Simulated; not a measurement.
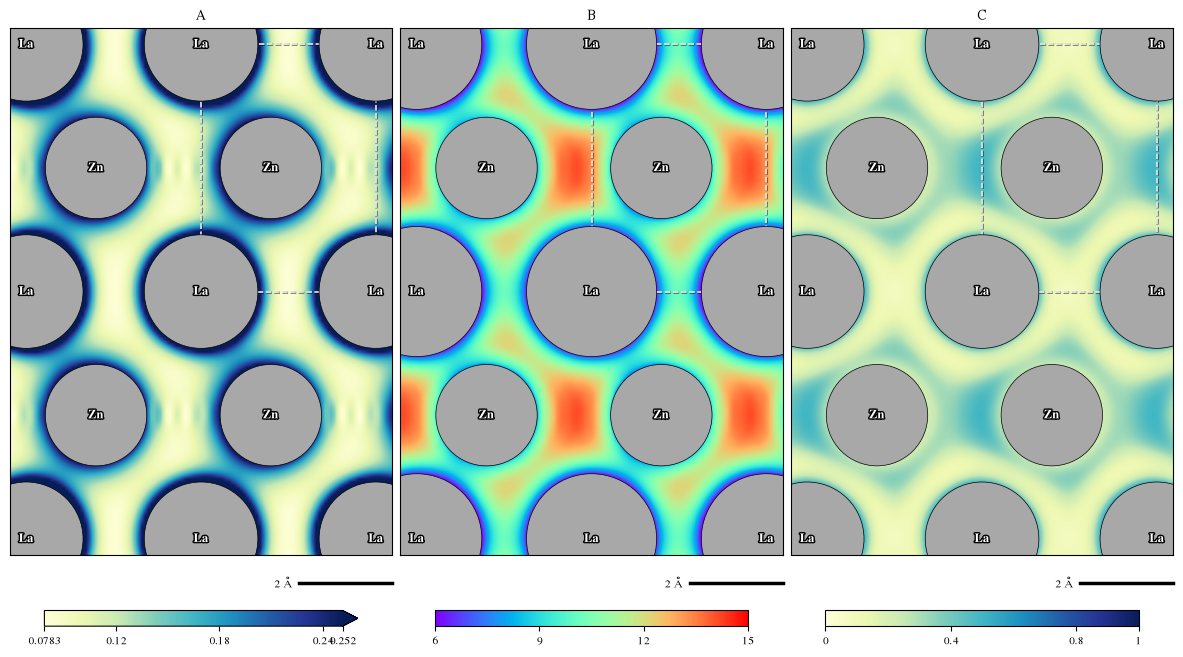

LaZn: 3 fields on the (11̄0) plane of the conventional cell, with unlabelled colour scales. Grey discs cover the atomic cores.

Space group P4mm; a generated structure, not necessarily the stable one; built by placing these elements on a known structure type; changed on purpose from its base cell (mode 6 frozen in at -0.258 Å, equal normal strain along x and y +0.0000); not relaxed (largest force 0.9 eV/Å); computed without spin polarisation.

Computed with DFT PBE, scalar-relativistic, plane waves, PAW.

```yaml
crystal:
  lattice:
    - [3.76246, 0.00000, 0.00000]
    - [0.00000, 3.76246, 0.00000]
    - [0.00000, 0.00000, 3.76246]
  atoms:
    - { symbol: La, position: [0.00000, 0.00000, 0.03228] }
    - { symbol: Zn, position: [0.50000, 0.50000, 0.43143] }
```

Question: Match the panels to the quantities (electron localisation function, electrostatic potential energy of an electron and valence pseudo-density).

Answer: Panel A: valence pseudo-density. Panel B: electrostatic potential energy of an electron (low next to the atoms, rising into the space between them). Panel C: electron localisation function. From the grid: La–Zn (3.06 Å): the density is about 0.18 e/Å³ at the midpoint; the ELF is about 0.15 at the midpoint: no shared electron pair shows on this line.

Time and hardware: the PBE single point behind this (2 atoms in its input) took 12 s on 2 threads of Arm Neoverse V1, with a peak memory of 0.49 GiB. Launch command: `dft run input.yaml --threads 2 --pin off --max-ram 5120MiB --backend cpu --events-out ev --progress --plain --runs-dir out`. The host was shared with other jobs. The program was a development build.
